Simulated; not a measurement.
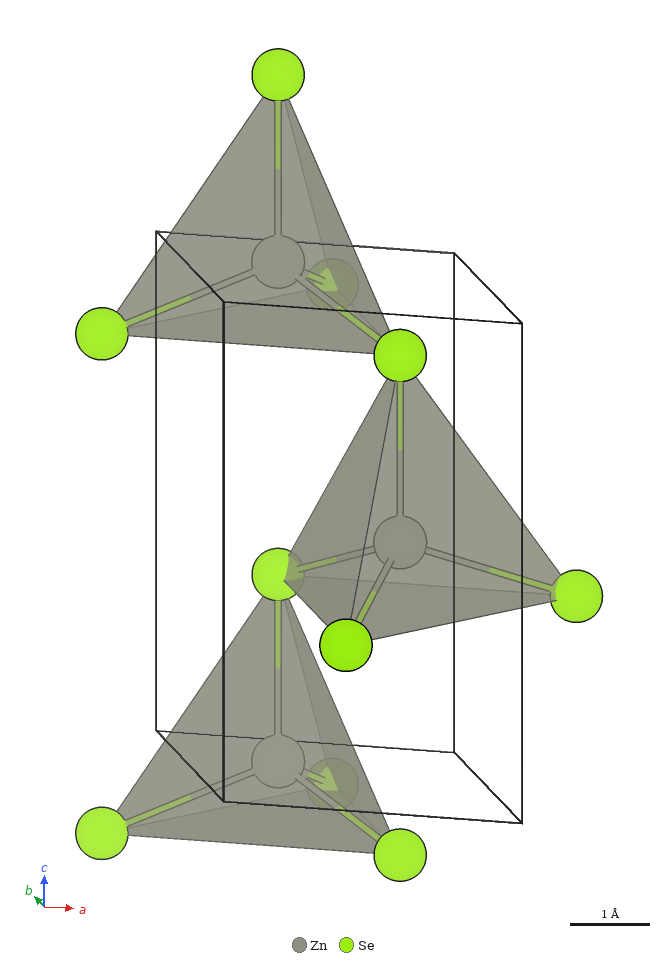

A polyhedral rendering, viewed slightly off an axis. Thin lines show the conventional unit cell, with boundary atoms drawn in all their periodic places. A few atoms beyond the faces are included.

ZnSe, wurtzite, space group P6_3mc (No. 186), a = 4.000 Å, b = 4.000 Å, c = 6.569 Å, α = 90.00°, β = 90.00°, γ = 120.00°. Starting structure: a structure type filled with these elements by a generator (whether the compound takes this form wasn't checked). Earlier steps of the study may have refined or changed the cell and positions. It was run through an electronic-structure code as a DFT input.

This one geometry was computed with an electronic-structure code (DFT, plane waves, PAW) at six levels of theory: PBE0, LDA, PBE, HSE06, PBE with spin-orbit coupling and r2SCAN. It was relaxed beforehand with r2SCAN.

Which level gives the highest pressure at this volume, and what does that say about its equilibrium volume?

Highest: PBE (2.2 GPa) and PBE with spin-orbit coupling (2.2 GPa), which points to the largest equilibrium volume. Lowest, with the smallest volume: LDA (-3.3 GPa). Levels within 0.5 GPa of each other can't be told apart.

How does the band gap change with the level of theory?

LDA: a gap of 1.07 eV, direct; PBE with spin-orbit coupling: a gap of 1.21 eV, direct; PBE: a gap of 1.33 eV, direct; r2SCAN: a gap of 1.92 eV, direct; HSE06: a gap of 2.46 eV, direct; PBE0: a gap of 3.08 eV, direct.

Collect the results in a table.

| level | cutoff (eV) | k-mesh of the run's cell | gap (eV) | pressure (GPa) |
| --- | --- | --- | --- | --- |
| PBE0 | 420 | 6×6×4 | 3.08 | 1.0 |
| LDA | 420 | 12×12×4 | 1.07 | -3.3 |
| PBE | 420 | 12×12×4 | 1.33 | 2.2 |
| HSE06 | 420 | 6×6×4 | 2.46 | 1.2 |
| PBE with spin-orbit coupling | 420 | 12×12×4 | 1.21 | 2.2 |
| r2SCAN | 500 | 12×12×4 | 1.92 | 0.0 |

Gaps are taken on the k-mesh, the band path or extra points of each run.

Run times: 6 timed runs behind this (inputs of 4 atoms) needed 19 s to 6.4 min of wall time each (median 83 s), on 2 threads (processor not recorded). For example: LDA single point, 19 s; PBE band structure, 27 s; r2SCAN single point, 43 s; HSE06 single point, 6 min; PBE0 single point, 6.4 min. Launch command of the longest: `dft run input.yaml --threads 2 --pin off --max-ram 2211MiB --backend cpu --events-out ev --progress --plain --runs-dir out`. This isn't a like-for-like benchmark. The program was a development build.
